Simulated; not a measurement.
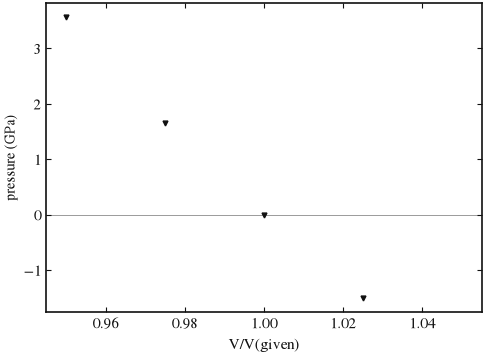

Plotted: pressure against V/V(given) for GeS, space group Fm-3m (No. 225) (cell built by us, not taken from a database).

Structure:
```cif
data_structure
_symmetry_space_group_name_H-M 'P 1'
_symmetry_Int_Tables_number 1
_cell_length_a 3.8439
_cell_length_b 3.8439
_cell_length_c 3.8439
_cell_angle_alpha 60.000
_cell_angle_beta 60.000
_cell_angle_gamma 60.000
_cell_volume 40.16
loop_
_atom_site_label
_atom_site_type_symbol
_atom_site_fract_x
_atom_site_fract_y
_atom_site_fract_z
_atom_site_occupancy
Ge1 Ge 0.00000 0.00000 0.00000 1
S1 S 0.50000 0.50000 0.50000 1
```

Method: periodic Kohn-Sham DFT of a crystal at fixed atoms, scaled to the stated factor times the given cell; pressure positive in compression. Level: PBE.

method frozen-core PAW; relativity scalar; k mesh 14×14×14; occupations Fermi–Dirac; smearing width 0.05 eV; wave cutoff 420 eV; PAW set soft_2.

V(given) is 20.08 Å³/atom.

The point at V/V(given) 1.050 is left out of the plot. What does the calculation give there?

```csv
V/V(given),pressure (GPa)
1.050,-2.818
```

Note: small gap, it may come from the mesh.

Run times: 5 timed runs behind this (inputs of 2 atoms) took 4.2 to 13 s of wall time each (median 4.4 s), on one thread (processor not recorded). The program was a development build.
